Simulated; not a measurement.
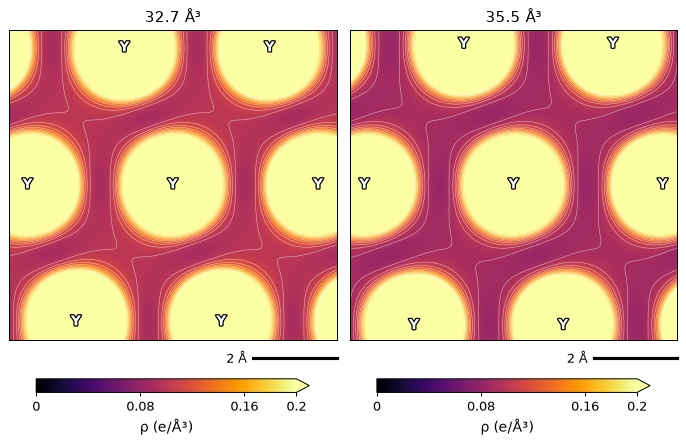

Y. The valence pseudo-density of cells scaled evenly to different volumes (given per atom above each panel), on the (001) plane of each (indices in the axes of the cell below), at one length scale and on one colour scale.

A generated structure, not necessarily the stable one; computed without spin polarisation.

All numbers below come from an electronic-structure code, DFT, revPBE, plane waves (420 eV) with PAW, scalar-relativistic.

Core electrons are frozen (PAW), and the valence fields are smoothed inside the atomic spheres.

The largest cell:

```cif
data_structure
_symmetry_space_group_name_H-M 'P 1'
_symmetry_Int_Tables_number 1
_cell_length_a 3.5845
_cell_length_b 3.5845
_cell_length_c 3.5845
_cell_angle_alpha 109.471
_cell_angle_beta 109.471
_cell_angle_gamma 109.471
_cell_volume 35.46
loop_
_atom_site_label
_atom_site_type_symbol
_atom_site_fract_x
_atom_site_fract_y
_atom_site_fract_z
_atom_site_occupancy
Y1 Y 0.00000 0.00000 0.00000 1
```

| volume (Å³/atom) | Y–Y contact in the plane (Å) | ρ at its midpoint (e/Å³) | pressure (GPa) | 
| --- | --- | --- | --- |
| 32.73 | 3.490 | 0.090 | 1.6 | 
| 34.09 | 3.538 | ? | ? | 
| 35.46 | 3.585 | 0.082 | −1.4 | 

> What values belong in the row with question marks?

Over the known rows ln ρ falls by 0.98 per Å of Y–Y distance (the line through the two), which gives 0.086 e/Å³ at 3.538 Å; the calculation gives 0.086 e/Å³. For the pressure, a straight line in volume between the neighbouring rows gives 0.1 GPa; the calculation gives 0.0.

Run times: 3 timed runs behind this (revPBE equation of state) took 1.8 to 2.2 s of wall time each, on 2 threads (processor not recorded). The program was a development build.
